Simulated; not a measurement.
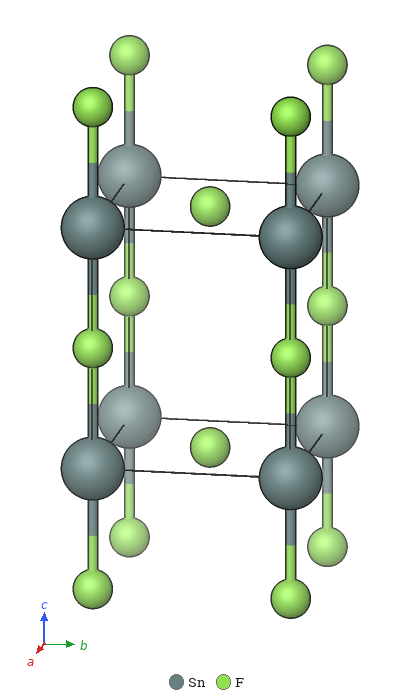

The image is a ball-and-stick drawing of a crystal, viewed slightly off an axis. Atoms at the boundary of the conventional unit cell (the box) are drawn once for each face, edge or corner they touch. Neighbours across the faces are drawn wherever a bond reaches them.

SnF2, space group P4/mmm (No. 123), a = 3.639 Å, b = 3.639 Å, c = 4.512 Å, α = 90.00°, β = 90.00°, γ = 90.00°. The initial geometry was a structure type filled with these elements by a generator (whether the compound takes this form wasn't checked). Earlier steps of the study may have refined or changed the cell and positions. A calculation with the program used it as input.

This one geometry was computed with an electronic-structure code (DFT, plane waves, PAW) at three levels of theory: r2SCAN, PBEsol and PBE.

Question: Which level gives the highest pressure at this volume, and what does that say about its equilibrium volume?

Answer: Highest: PBE (0.0 GPa), which points to the largest equilibrium volume. Lowest, with the smallest volume: PBEsol (-2.7 GPa). Levels within 0.5 GPa of each other can't be told apart.

Question: How does the band gap change with the level of theory?

Answer: PBEsol: a gap of 0.48 eV, direct; PBE: a gap of 0.57 eV, direct; r2SCAN: a gap of 0.80 eV, direct.

Question: Collect the results in a table.

Answer:
| level | cutoff (eV) | k-mesh of the run's cell | gap (eV) | pressure (GPa) |
| --- | --- | --- | --- | --- |
| r2SCAN | 500 | 10×10×8 | 0.80 | -2.1 |
| PBEsol | 420 | 10×10×8 | 0.48 | -2.7 |
| PBE | 420 | 10×10×8 | 0.57 | 0.0 |

Gaps are taken on the k-mesh, the band path or extra points of each run.

Wall times with 3 atoms in the input: PBE single point, 39 s; PBEsol single point, 40 s; r2SCAN single point, 69 s. They ran on one thread of Arm Neoverse V1. Launch command: `dft run input.yaml --threads 1 --pin off --max-ram 2048MiB --backend cpu --events-out ev --progress --plain --runs-dir out`. This isn't a like-for-like benchmark. The hosts were shared, so the times are rough. The program was a development build.
